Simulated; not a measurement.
Input file:

```
crystal:
  lattice:
    - [6.479187, -0.256098, 0.0]
    - [-1.733663, 2.999736, 0.0]
    - [0.0, 0.0, 29.829342]
  atoms:
    - { symbol: Li, position: [0.210177, 0.7101985, 0.273164875] }
    - { symbol: Li, position: [0.710177, 0.7101985, 0.273164875] }
    - { symbol: Li, position: [0.289823, 0.2898015, 0.330267875] }
    - { symbol: Li, position: [0.789823, 0.2898015, 0.330267875] }
    - { symbol: O, position: [0.056614, 0.0566555, 0.278236625] }
    - { symbol: O, position: [0.556614, 0.0566555, 0.278236625] }
    - { symbol: O, position: [0.443386, -0.0566555, 0.325196125] }
    - { symbol: O, position: [-0.056614, -0.0566555, 0.325196125] }
  periodic: [true, true, false]
basis:
  ecutwfc: 420
kpoints:
  mp_grid: { grid: [4, 8, 1] }
  band_path:
    path: [[0.0, 0.0, 0.0], [-0.69975013, 0.69975013, 0.0]]
    npoints: 14
hamiltonian:
  xc: pbe
scf:
  occupations: { method: gaussian, width: 0.02 }
  n_extra_bands: 20
output:
  forces: true
  stress: true
  eigenvalues: true
  populations: true
  dos: { projected: true, de: 0.02, nscf_kmesh: { grid: [6, 12, 1] } }
  bader: true
  write_density: true
  write_potential: true
  elf: true
  volumetric_format: npy
```

Run with:

```sh
dft run input.yaml --threads 4 --pin off --max-ram 8192MiB --backend cpu --events-out ev --progress --plain --runs-dir out
```

A structure generated by program, which may or may not match a known phase.

These are results of DFT PBE, scalar-relativistic, plane waves, PAW, not measurements.

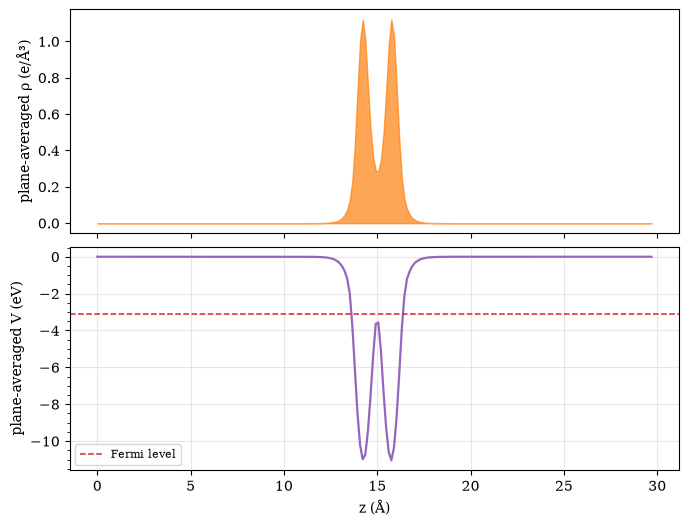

LiO. Plane average of the electrostatic potential energy of an electron and of the valence electron density across the slab.

How far above the Fermi level of the calculation is the vacuum level?

3.1 eV. The slab has a gap, so where the Fermi level lies in it, or at its edge, is a convention, and this isn't a work function in the metallic sense.

How thick is the slab, and how wide the vacuum?

The outermost nuclei are 1.7 Å apart, in 2 atomic planes; the rest of the cell's height, 28.1 Å, is vacuum.

The PBE single point behind this (8 atoms in its input) took 29 s of wall time on 4 threads of Intel Xeon 6975P-C (Granite Rapids), with a peak memory of 1.1 GiB. The host was shared, so the time is rough. The program was a development build.
